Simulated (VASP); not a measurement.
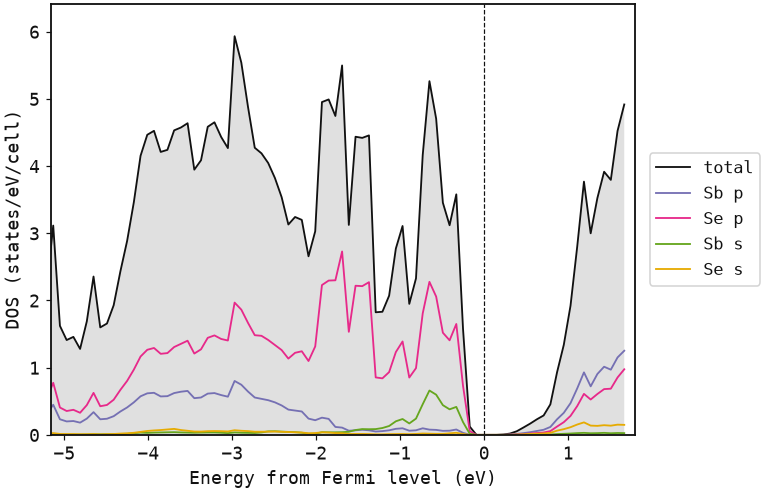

Density of states. Energies are counted from the Fermi level. The partial curves are projected inside the PAW spheres; the rest of the total lies in parts that aren't drawn and between the spheres.

Structure: Sb$_{2}$Se$_{3}$, space group R-3m, 5 atoms in the primitive cell; a = 4.071 Å, c = 30.716 Å (hexagonal axes).

Level of theory: PBE, VASP PAW PBE potentials, release 64 (Sb, Se), no spin polarisation, no spin-orbit coupling, 8×8×8 k mesh in the self-consistent step, 520 eV cutoff; code VASP.

### Metal or insulator, going by the density of states?

There is a gap; over the k points computed it is 0.32 eV.

### What is the character of the states on either side of the gap?

By projected weight, the top eV of the valence band is Se p (75 %) and Sb s (18 %); the bottom eV of the conduction band is Sb p (51 %), Se p (29 %) and Se s (13 %).

The density of states was taken on a 12×12×12 mesh with the tetrahedron method. Spin-orbit coupling is left out, which matters for Sb and Se. LDA, GGA and most meta-GGA functionals understate gaps. The cell was built by a generator and needn't be a form met in nature.

Timing: the VASP run behind this (5 atoms in its input) took 14 min on 4 MPI ranks of Intel Xeon 6975P-C (Granite Rapids). The command was `mpirun -np 4 vasp_std > vasp.out`. The host was shared with other jobs, which can slow a run.
